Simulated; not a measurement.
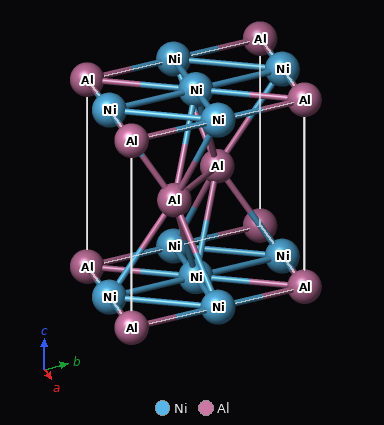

An orthographic ball-and-stick view of the structure, slightly off an axis. The wireframe shows the simulation cell.

```yaml
crystal:
  lattice:
    - [4.69245, 0.00000, 0.00000]
    - [-2.34623, 4.06378, 0.00000]
    - [0.00000, 0.00000, 3.96958]
  atoms:
    - { symbol: Ni, position: [0.50000, 0.00000, 0.00000] }
    - { symbol: Ni, position: [0.50000, 0.50000, 0.00000] }
    - { symbol: Ni, position: [0.00000, 0.50000, 0.00000] }
    - { symbol: Al, position: [0.33330, 0.66670, 0.50000] }
    - { symbol: Al, position: [0.66660, 0.33330, 0.50000] }
    - { symbol: Al, position: [0.00000, 0.00000, 0.00000] }
```

Setup: DFT, PAW plane waves, r2SCAN; 500 eV cutoff, an 8×8×9 k-point mesh, Fermi-Dirac smearing of 0.1 eV, no spin polarisation (a spin-restricted run, not always the ground state). The pressure of the cell is 16 GPa.

Question: What charge does Bader's analysis assign to each element?

Answer: Al +1.87 to +2.02 e; Ni -1.92 e.

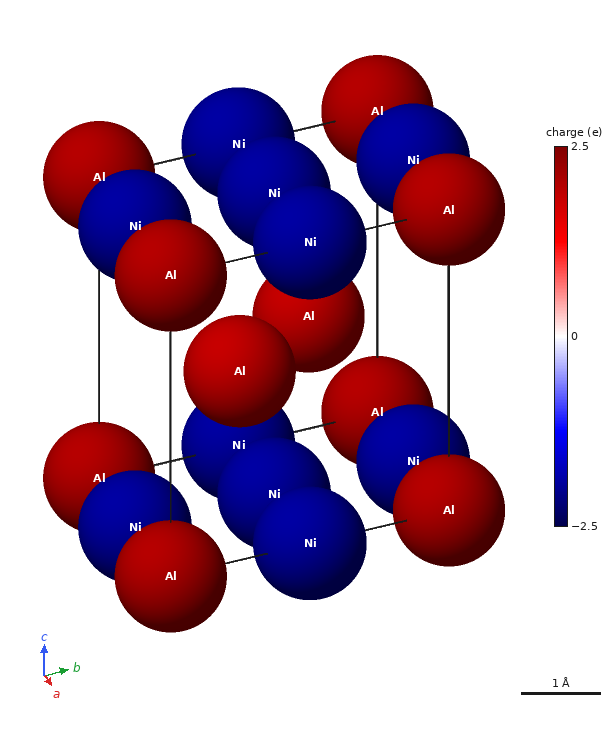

The atoms coloured by those charges.

About the cell: it is a generated cell, made by putting these elements into a known structure type (the compound may or may not exist in this form), and it is unrelaxed. An electronic-structure calculation with the program was run on it.

At this level of theory the cell isn't at rest (compressed, at 16 GPa), so its distances can differ from those at equilibrium, the more so the softer the solid.

Run time: the run behind this (6 atoms in its input) took 1.8 min (wall time) on one thread (processor not recorded). The program was a development build.
